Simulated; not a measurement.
System: BaF₂.

How it was computed, with an electronic-structure code: relaxed lattice of one prototype by several density functionals, zero stress, symmetry kept, spin-unpolarised plane waves.

```json
{"setting": "prototype", "value": "fluorite host"}
{"setting": "atoms in cell", "value": "3"}
{"setting": "periodic directions", "value": "3"}
```

What does the calculation give for the volume per atom by functional? The cases: PBE; PBEsol; r2SCAN.

PBEsol gives 19.272 Å³, r2SCAN 19.806 Å³ and PBE 20.305 Å³.

```tsv
functional	volume per atom (Å³)	lattice constant a (Å)
PBE	20.305	6.246
PBEsol	19.272	6.138
r2SCAN	19.806	6.194
```

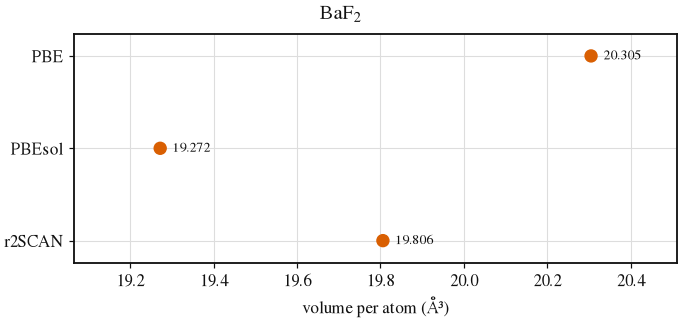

Timing: 3 timed runs behind this (inputs of 3 atoms) needed 2.7 to 5.5 s of wall time each, on 2 threads of AMD EPYC 7R13 (Zen 3). The machines were shared with other jobs. The program was a development build.
